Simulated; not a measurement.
# Run report: BN, geometry relaxation

- system: BN (slab, 6 atoms in the cell)
- method: DFT, LDA, all-electron LAPW, scalar-relativistic, no spin polarisation

It belongs to a series of runs on one base structure; here: atoms relaxed, LAPW. Figures and captions count atoms from 1; the log counts them from 0 in places.

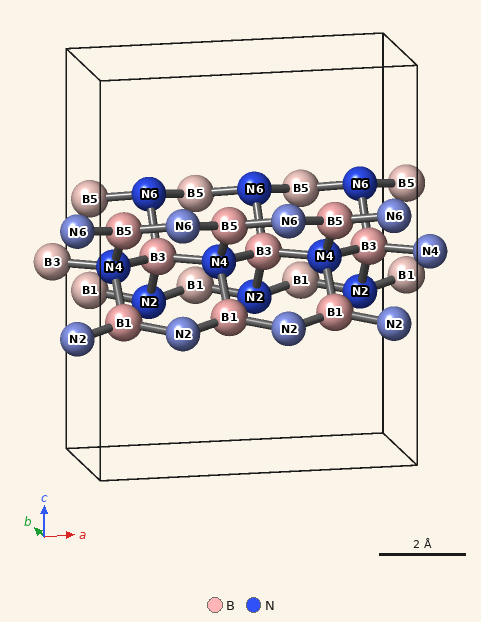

*The structure as given in the input (ball-and-stick view of the 3 × 1 repeat of the cell, with the vacuum cut short, seen slightly off an axis; neighbours outside the cell are drawn fainter; atoms are numbered from 1 in the order of the input). An atom can appear more than once, as a periodic image.*

Near neighbours in the periodic cell (some may lie outside the picture): B has 3 N at 1.44 to 1.56 Å; N has 3 B at 1.44 to 1.60 Å; B has 4 N at 1.53 to 1.60 Å; N has 4 B at 1.53 to 1.56 Å.

## Input file
```yaml
crystal:
  lattice:
    - [2.5318878315, 0.0, 0.0]
    - [0.0, 3.5806301097, 0.0]
    - [0.0, 0.0, 18.5319]
  atoms:
    - { symbol: B, position: [0.25, 0.0856381718, 0.440706977] }
    - { symbol: "N", position: [0.75, 0.9006063549, 0.4304155016] }
    - { symbol: B, position: [0.75, 0.6340962617, 0.4999999715] }
    - { symbol: "N", position: [0.25, 0.3934143713, 0.5000000273] }
    - { symbol: B, position: [0.25, 0.0856382613, 0.5592929582] }
    - { symbol: "N", position: [0.75, 0.900606579, 0.5695845645] }
kpoints:
  mp_grid: { grid: [10, 7, 1] }
scf:
  occupations: { method: fermi_dirac, width: 0.02 }
hamiltonian:
  xc: lda
  pseudopotentials: { kind: all_electron, lapw: { basis_error: 0.001 } }
output:
  forces: true
  stress: true
  eigenvalues: true
relax:
  f_tol: 0.01
  max_steps: 12
efield:
  axis: 3
  amplitude: 0
  dipole_correction: true
```

Command:
```bash
dft run input.yaml --threads 2 --pin off --max-ram 4096MiB --backend cpu --events-out ev --progress --plain --runs-dir out
```

## Log
```
The last accepted step is kept in [file] (removed where the run ends without a failure and the disk answers)
LAPW: plane waves up to 12.161 Å⁻¹, error target 1.0e-3 eV per atom; small_component_spin mean_spin; B in spheres of 0.664 Å, 5 of its electrons in bands, Dirac shells []; N in spheres of 0.735 Å, 7 of its electrons in bands, Dirac shells [] (how accurate: hamiltonian.pseudopotentials.lapw.basis_error, Limitations)
Engine: dft, aarch64-unknown-linux-gnu
Pseudopotentials: kind: all_electron
Pseudopotential: B, LAPW, valence charge 5, lapw/all_electron/scalar/gaussian/B, Koelling and Harmon's equation, gaussian nucleus
Pseudopotential: N, LAPW, valence charge 7, lapw/all_electron/scalar/gaussian/N, Koelling and Harmon's equation, gaussian nucleus
Functional definition: SPW92
  exchange = slater_x
  correlation = pw_c
Crystal: 6 atoms, lattice volume = 168.006 Å³
Basis set: ecut = 563.412476120258 eV, 5055 PW (Γ), exchange–correlation at level 2
Bands: 24, of which v1, the nominal top of the filled ones, is band 18 counted from 1 (17 counted from 0)
Symmetry: 2 space group operations
k-points: 24 of 70 (time reversal used)
Non-local potential: B, projectors of the file, none
Non-local potential: N, projectors of the file, none
Initial density: superposition of atomic densities (neutral atoms: chi_scale 0, normalization atom)
Initial wavefunctions: plane waves of lowest kinetic energy (no species holds an atomic orbital)
Functional: x = slater, c = lda
iter 1 solved again at ethr=3.58e-2 eV; its pass at ethr=1.00e-1 eV (dr2=1.29e1 eV) is discarded
SCF iter   1: F=—  HF=-6459.823811 eV  |F-HF|=—  |Δ(HF+E_count)|=         —  Δρ=8.73e-2  dr2=1.28e1  ethr=3.58e-2  p=-0.000 e·Å  D=-3.56e-12 V/Å  ΔV_dip=0.00 eV  dr2_dipole=1.09e-9  V_vac-E_F(+/−)=9.97/9.97 eV  ⟨swp⟩=3.1  Hψ=4312  notcnv=0
efield: sawtooth ramp at fractional position 0.9500 (placed from the atoms, in the widest stretch of the axis that holds none; the zero of the levels goes with the place), width 0.1000; the density the first Hamiltonian is built on has a dipole p = -0.000 e·Å; the dipole correction subtracts the counter field D = -9.77e-12 V/Å, which shifts the + side's vacuum level by +0.00 eV against the − side's; the planar-averaged density in the ramp window peaks in size at 8.4e-7 e/Å³
preconditioner: auto → Resta (q_TF=auto, 2.111 Å⁻¹)  ε∞=1.7  [insulator: Δε(μ)=2.905 eV  Ē_g=16.781 eV  σ=0.020 eV  W_gap=1.00  n_scr=26 (ndim 8)  ℏωp=14.0 eV  f_vac=0.683  D(μ)=0.00/eV (n_scr^D=0)  ε∞_Penn≈1.7  vacuum switching on, ρ_ref=2.0e-2 e/Å³]
iter 2 solved again at ethr=2.45e-3 eV; its pass at ethr=3.56e-2 eV (dr2=8.83e-1 eV) is discarded
SCF iter   2: F=—  HF=-6455.081815 eV  |F-HF|=—  |Δ(HF+E_count)|=    4.74e0  Δρ=2.91e-2  dr2=8.94e-1  ethr=2.45e-3  p=0.000 e·Å  D=1.59e-5 V/Å  ΔV_dip=-0.00 eV  dr2_dipole=2.56e-9  V_vac-E_F(+/−)=7.08/7.08 eV  ⟨swp⟩=2.9  Hψ=3111  notcnv=0  defer=3
preconditioner: auto → LDOS  [insulator: Δε(μ)=0.361 eV  Ē_g=14.945 eV  σ=0.020 eV  W_gap=0.53  n_scr=26 (ndim 8)  ℏωp=14.0 eV  f_vac=0.694  D(μ)=0.98/eV (n_scr^D=6)  ε∞_Penn≈1.9  β→1.0]
SCF iter   3: F=—  HF=-6454.655643 eV  |F-HF|=—  |Δ(HF+E_count)|=   4.26e-1  Δρ=7.18e-3  dr2=6.83e-2  ethr=2.45e-3  p=0.000 e·Å  D=1.35e-5 V/Å  ΔV_dip=-0.00 eV  dr2_dipole=1.16e-9  V_vac-E_F(+/−)=6.59/6.59 eV  ⟨swp⟩=3.6  Hψ=1786  notcnv=0
SCF iter   4: F=—  HF=-6454.642084 eV  |F-HF|=—  |Δ(HF+E_count)|=         —  Δρ=1.80e-3  dr2=5.84e-3  ethr=1.90e-4  p=-0.000 e·Å  D=-2.58e-6 V/Å  ΔV_dip=0.00 eV  dr2_dipole=5.74e-12  V_vac-E_F(+/−)=6.35/6.35 eV  ⟨swp⟩=3.7  Hψ=1838  notcnv=0
the basis was enlarged: its passes take 39.8 KiB over the memory plan, 2 of 2 planned eigensolver slots
SCF iter   5: F=—  HF=-6454.640806 eV  |F-HF|=—  |Δ(HF+E_count)|=   1.28e-3  Δρ=6.69e-4  dr2=8.34e-4  ethr=1.62e-5  p=0.000 e·Å  D=1.07e-6 V/Å  ΔV_dip=-0.00 eV  dr2_dipole=7.64e-11  V_vac-E_F(+/−)=6.29/6.29 eV  ⟨swp⟩=3.7  Hψ=1838  notcnv=0
SCF iter   6: F=—  HF=-6454.640571 eV  |F-HF|=—  |Δ(HF+E_count)|=   2.35e-4  Δρ=1.12e-4  dr2=1.02e-5  ethr=2.32e-6  p=-0.000 e·Å  D=-7.38e-7 V/Å  ΔV_dip=0.00 eV  dr2_dipole=5.34e-12  V_vac-E_F(+/−)=6.30/6.30 eV  ⟨swp⟩=3.0  Hψ=1614  notcnv=0
iter 7 did not close the SCF: its close was put off until two iterations running show no level that it waits for move by more than its bar (scf_convergence_deferred on its scf_iter line)
SCF iter   7: F=-6454.640578 eV  HF=-6454.640577 eV  |F-HF|=2.55e-7  |Δ(HF+E_count)|=   6.04e-6  Δρ=1.18e-5  dr2=1.24e-7  ethr=2.83e-8  p=-0.000 e·Å  D=-1.25e-6 V/Å  ΔV_dip=0.00 eV  dr2_dipole=7.81e-13  V_vac-E_F(+/−)=6.30/6.30 eV  ⟨swp⟩=3.0  Hψ=1546  notcnv=0
iter 8 did not close the SCF: its close was put off until two iterations running show no level that it waits for move by more than its bar (scf_convergence_deferred on its scf_iter line)
SCF iter   8: F=-6454.640578 eV  HF=-6454.640578 eV  |F-HF|=1.23e-8  |Δ(HF+E_count)|=   2.86e-7  Δρ=2.37e-6  dr2=8.64e-9  ethr=3.44e-10  p=-0.000 e·Å  D=-1.54e-6 V/Å  ΔV_dip=0.00 eV  dr2_dipole=5.82e-16  V_vac-E_F(+/−)=6.30/6.30 eV  ⟨swp⟩=3.0  Hψ=1581  notcnv=0
iter 9 did not close the SCF: its close was put off until two iterations running show no level that it waits for move by more than its bar (scf_convergence_deferred on its scf_iter line)
SCF iter   9: F=-6454.640578 eV  HF=-6454.640578 eV  |F-HF|=5.35e-9  |Δ(HF+E_count)|=   1.09e-8  Δρ=8.08e-7  dr2=8.06e-10  ethr=2.40e-11  p=-0.000 e·Å  D=-1.49e-6 V/Å  ΔV_dip=0.00 eV  dr2_dipole=2.69e-14  V_vac-E_F(+/−)=6.30/6.30 eV  ⟨swp⟩=3.0  Hψ=1536  notcnv=0
SCF iter  10: F=-6454.640578 eV  HF=-6454.640578 eV  |F-HF|=8.32e-10  |Δ(HF+E_count)|=   4.82e-9  Δρ=1.72e-7  dr2=2.30e-11  ethr=4.92e-12 (applied; sched 2.24e-12)  p=-0.000 e·Å  D=-1.53e-6 V/Å  ΔV_dip=0.00 eV  dr2_dipole=1.30e-15  V_vac-E_F(+/−)=6.30/6.30 eV  ⟨swp⟩=3.0  Hψ=1371  notcnv=0
SCF 1 converged in 10 iterations: F = -6454.640578 eV  dr2 = 2.30e-11
relax step   1: F+E_penalty+E_count = -6454.64057757 eV  Δ(F+E_penalty+E_count) = +0.000e0 eV  max|allowed force component| = 1.514e-2 eV/Å  Δτ_max = 0.0000 Å  (10 SCF iters, dr2 threshold 2.50e-6 eV, accepted)
Initial density: handed on by an earlier stage of this run
Initial wavefunctions: those handed on with the density
iter 1 solved again at ethr=4.70e-8 eV; its pass at ethr=1.00e-1 eV (dr2=1.69e-5 eV) is discarded
SCF iter   1: F=—  HF=-6454.640588 eV  |F-HF|=—  |Δ(HF+E_count)|=         —  Δρ=3.64e-5  dr2=2.27e-6  ethr=4.70e-8  p=-0.000 e·Å  D=-1.63e-6 V/Å  ΔV_dip=0.00 eV  dr2_dipole=7.54e-12  V_vac-E_F(+/−)=6.30/6.30 eV  ⟨swp⟩=4.0  Hψ=2474  notcnv=0
efield: sawtooth ramp at fractional position 0.9500 (handed on by an earlier solve), width 0.1000; the density the first Hamiltonian is built on has a dipole p = -0.000 e·Å; the dipole correction subtracts the counter field D = -1.63e-6 V/Å, which shifts the + side's vacuum level by +0.00 eV against the − side's; the planar-averaged density in the ramp window peaks in size at 6.8e-9 e/Å³
preconditioner: auto → Resta (q_TF=auto, 2.111 Å⁻¹)  ε∞=1.9  [insulator: Δε(μ)=0.439 eV  Ē_g=14.700 eV  σ=0.020 eV  W_gap=1.00  n_scr=26 (ndim 8)  ℏωp=14.0 eV  f_vac=0.701  D(μ)=0.00/eV (n_scr^D=0)  ε∞_Penn≈1.9  vacuum switching on, ρ_ref=1.6e-2 e/Å³]
iter 2 solved again at ethr=5.48e-10 eV; its pass at ethr=6.32e-9 eV (dr2=1.97e-7 eV) is discarded
SCF iter   2: F=—  HF=-6454.640587 eV  |F-HF|=—  |Δ(HF+E_count)|=   8.62e-7  Δρ=1.24e-5  dr2=2.00e-7  ethr=5.48e-10  p=-0.000 e·Å  D=-5.30e-7 V/Å  ΔV_dip=0.00 eV  dr2_dipole=6.11e-13  V_vac-E_F(+/−)=6.30/6.30 eV  ⟨swp⟩=3.0  Hψ=2707  notcnv=0
SCF iter   3: F=-6454.640587 eV  HF=-6454.640587 eV  |F-HF|=1.42e-8  |Δ(HF+E_count)|=   5.12e-8  Δρ=5.03e-6  dr2=2.84e-8  ethr=5.48e-10  p=-0.000 e·Å  D=-8.94e-7 V/Å  ΔV_dip=0.00 eV  dr2_dipole=4.44e-13  V_vac-E_F(+/−)=6.30/6.30 eV  ⟨swp⟩=3.0  Hψ=1499  notcnv=0
SCF 2 converged in 3 iterations: F = -6454.640587 eV  dr2 = 2.84e-8
relax step   2: F+E_penalty+E_count = -6454.64058739 eV  Δ(F+E_penalty+E_count) = -9.820e-6 eV  max|allowed force component| = 7.512e-3 eV/Å  Δτ_max = 0.0004 Å  (3 SCF iters, accepted)
```

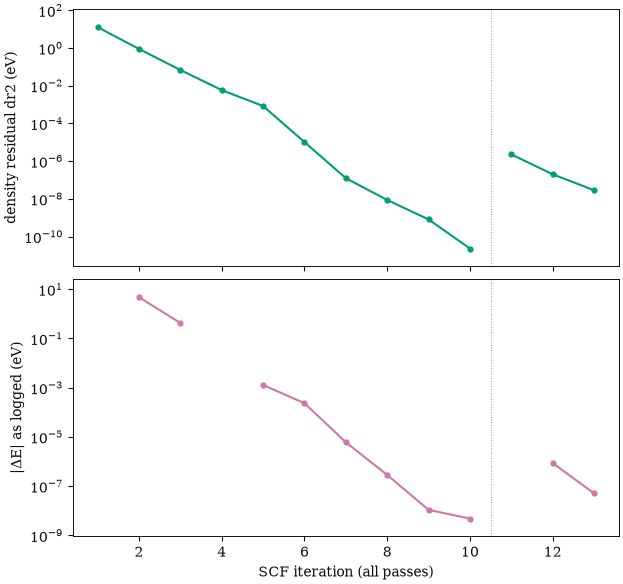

*Convergence of the self-consistent field: density residual dr2 and size of the energy change against the SCF iteration. The dotted lines part the SCF passes of the relaxation: geometry steps, rejected trials and re-solves on a re-selected basis.*

The passes take 10 and 3 iterations.

```
SCF converged after 3 iterations
Free energy (F): -6454.640587 eV
Harris-Foulkes:  -6454.640587 eV  (|F-HF|=1.42e-8)
Internal energy: -6454.640587 eV  (E = F + TS)
E sigma→0 (E₀):  -6454.640587 eV
Entropy (-TS):   -0.000000 eV (-0.000 meV/atom)
Fermi energy:    -2.481160 eV
Dipole field:    D = -0.000001 V/Å  (p = -0.000001 e·Å, saw-weighted, corrected)
Work function:   Φ+ = 6.3026 eV   Φ− = 6.3026 eV
Levels:          The Fermi level and band energies are counted from a zero that moves with the ramp; work functions are not
--- Per-component energies (eV) ---
  E_band       = -3541.197968
  E_kinetic    = 6415.270456
  E_xc         = -846.324662
  E_efield     = 0.000000  (sawtooth field / dipole correction)
  E_electrostatic = -12023.586381  (all electrons and nuclei)
  E_smearing   = -0.000000  (= −TS)
  E_closure    = 0.000000  (closes the sum)
  E_atoms      = -6400.541031  (free atoms, spherical and without spin; not in F)
  Σ components = -6454.640587   (vs F -6454.640587, Δ=0.00e0)
  Basis errors (estimates in eV, not in F): energy 5.9e-4 per atom: plane waves 5.5e-4 (3.5e-4 summed), levels above the bands 2.1e-178, relativity 1.5e-8, radial functions 4.0e-5, core shells 0.0e0; eigenvalues (radial functions only) 1.2e-6; not estimated: angular momenta, meshes, grids; target (lapw.basis_error) 1.0e-3; muffin-tin radii B 0.664 Å, N 0.735 Å
--- Forces (eV/Å), atoms counted from 1 ---
  atom   1  B      0.00000000     0.00749715     0.00226444
  atom   2  N      0.00000000    -0.00745155    -0.00359233
  atom   3  B      0.00000000    -0.00066555     0.00001778
  atom   4  N      0.00000000     0.00050723    -0.00001673
  atom   5  B      0.00000000     0.00748456    -0.00224608
  atom   6  N      0.00000000    -0.00746287     0.00357619
  max |Σ_I F_I| component: 9.10e-5 eV/Å
--- Stress (GPa, compression-positive) ---
       -2.711235       0.000000       0.000000
        0.000000      -0.587257      -0.000028
        0.000000      -0.000028       0.003737
  P = ⅓ Tr σ = -1.0983 GPa (-10.983 kbar)
--- Band table (eV; the first three rows and the last of 24) ---
  k-point 0: bands = ["-375.3577", "-373.9623", "-373.9623", "-173.9609", "-173.9293", "-173.9291", "-22.5209", "-18.7998", "-17.4860", "-11.4607", "-9.3730", "-8.8944", "-8.1683", "-7.6226", "-6.3265", "-4.4769", "-4.3956", "-3.1582", "0.8426", "2.6141", "2.9699", "3.8887", "4.1064", "4.7929"]
  k-point 1: bands = ["-375.3577", "-373.9623", "-373.9623", "-173.9609", "-173.9293", "-173.9291", "-22.3627", "-18.7327", "-17.9168", "-11.4594", "-9.7824", "-8.8136", "-8.0337", "-6.9280", "-6.3132", "-4.7092", "-4.0219", "-3.5639", "1.0099", "2.7409", "2.8655", "4.1200", "4.1857", "4.9905"]
  k-point 2: bands = ["-375.3577", "-373.9623", "-373.9623", "-173.9609", "-173.9293", "-173.9291", "-21.8991", "-18.9083", "-18.5712", "-11.3575", "-10.9022", "-7.7371", "-7.6495", "-6.2829", "-6.2338", "-5.3038", "-4.2353", "-3.2228", "1.0693", "2.2955", "3.5431", "4.7375", "4.7752", "5.5758"]
  k-point 23: bands = ["-375.3577", "-373.9623", "-373.9623", "-173.9608", "-173.9293", "-173.9290", "-18.7770", "-18.3417", "-16.9064", "-13.7542", "-12.5239", "-10.8196", "-8.1764", "-7.9202", "-7.4972", "-6.9439", "-3.7978", "-2.7578", "-0.5238", "1.8698", "5.7235", "7.3716", "7.9396", "8.0718"]
--- Relaxed structure (2 steps of the walk, 2 accepted, 0 SCFs on fresh bases) ---
  F+E_penalty+E_count = -6454.64058739 eV   max|allowed force component| = 7.512e-3 eV/Å
  atoms:
    - { symbol: B, position: [0.25, 0.08566447231183255, 0.4407013690750695] }
    - { symbol: N, position: [0.75, 0.9005535058908911, 0.4303995290072135] }
    - { symbol: B, position: [0.75, 0.6341215714391943, 0.49999997577400346] }
    - { symbol: N, position: [0.25, 0.3934419648573649, 0.500000011326753] }
    - { symbol: B, position: [0.25, 0.08566472931624793, 0.5592986250005159] }
    - { symbol: N, position: [0.75, 0.9005537561844692, 0.5696004899164449] }
```

## Trajectory as extended XYZ (Å, eV, eV/Å), 2 frames, from step=1 to step=2
```
6
Lattice="2.5319 0.0000 0.0000 0.0000 3.5806 0.0000 0.0000 0.0000 18.5319" Properties=species:S:1:pos:R:3:forces:R:3 step=1 energy=-6454.64058
B     0.6330    0.3066    8.1671    0.0000   0.0126   0.0027
N     1.8989    3.2247    7.9764    0.0000  -0.0151  -0.0098
B     1.8989    2.2705    9.2659    0.0000  -0.0007   0.0000
N     0.6330    1.4087    9.2660    0.0000   0.0058   0.0000
B     0.6330    0.3066   10.3648    0.0000   0.0126  -0.0026
N     1.8989    3.2247   10.5555    0.0000  -0.0151   0.0097
6
Lattice="2.5319 0.0000 0.0000 0.0000 3.5806 0.0000 0.0000 0.0000 18.5319" Properties=species:S:1:pos:R:3:forces:R:3 step=2 energy=-6454.64059
B     0.6330    0.3067    8.1670    0.0000   0.0075   0.0023
N     1.8989    3.2245    7.9761    0.0000  -0.0075  -0.0036
B     1.8989    2.2706    9.2660    0.0000  -0.0007   0.0000
N     0.6330    1.4088    9.2660    0.0000   0.0005   0.0000
B     0.6330    0.3067   10.3649    0.0000   0.0075  -0.0022
N     1.8989    3.2245   10.5558    0.0000  -0.0075   0.0036
```

## Results in brief

```csv
quantity,value
outcome,converged
electrons in bands,36
free energy,−6454.6406 eV
Fermi energy,−2.481 eV
final volume,168.01 Å³
largest force (length of the vector) at the end,0.008 eV/Å
hardware,"2 threads of Arm Neoverse V1, 24 GiB of memory available, shared host"
wall time,2.2 min (CPU time 4.3 min)
peak memory,2.2 GiB
```
